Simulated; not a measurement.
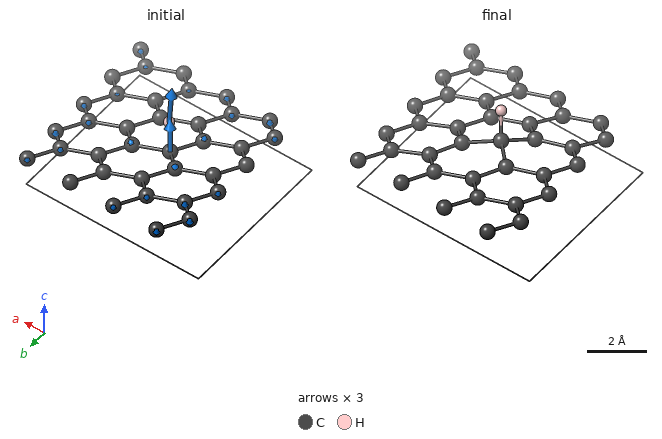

The structure of a slab of composition HC$_{32}$ before (left) and after (right) a relaxation, at one scale. The blue arrows give the displacements, 3 times their true length.

The picture is a ball-and-stick view of the cell of the calculation, outlined in the plane, without the vacuum (origin shifted), seen from a free direction.

It is H on graphene monolayer, set down by a guess. The run was meant to prepare an end point of a later path (adatom hop) calculation, from a guessed geometry; whether the relaxed structure still is that end point isn't judged here.

Theory: DFT PBEsol, scalar-relativistic, plane waves, PAW. Settings: plane-wave cutoff 420 eV; k-point mesh 2 × 2 × 1; occupations gaussian; smearing width 0.05 eV; collinear spin; atoms relaxed in a fixed cell; force threshold 0.03 eV/Å; at most 60 steps.

Describe what moved and what it gained.

Answer. The atom that moves furthest relative to the structure's centre is the H atom (0.48 Å at 11° to the normal (+c side)). Largest moves by element: H 0.48 Å, C 0.41 Å. The lattice vectors keep their values. Near-neighbour distances that change, for instance: C–C 1.424 → 1.495 Å, C–H 1.074 → 1.130 Å, C–C 1.424 → 1.406 Å, C–C 1.424 → 1.434 Å. Bond angles that change, for instance: C–C–H 86.5° → 102.9°, C–C–H 88.8° → 102.9°, C–C–H 94.8° → 102.9°. The energy falls by 0.981 eV per cell of the calculation in 5 geometry steps. Largest force component: 2.9 eV/Å at the start, 0.0069 eV/Å at the end.

Run time: the PBEsol relaxation behind this (33 atoms in its input) took 72 s (wall time) on 4 threads of Intel Xeon Platinum 8488C (Sapphire Rapids), with a peak memory of 2.5 GiB. Command: `dft run input.yaml --threads 4 --pin off --max-ram 10240MiB --backend cpu --events-out ev --progress --plain --runs-dir out`. The host was shared, so the time is rough. The program was a development build.
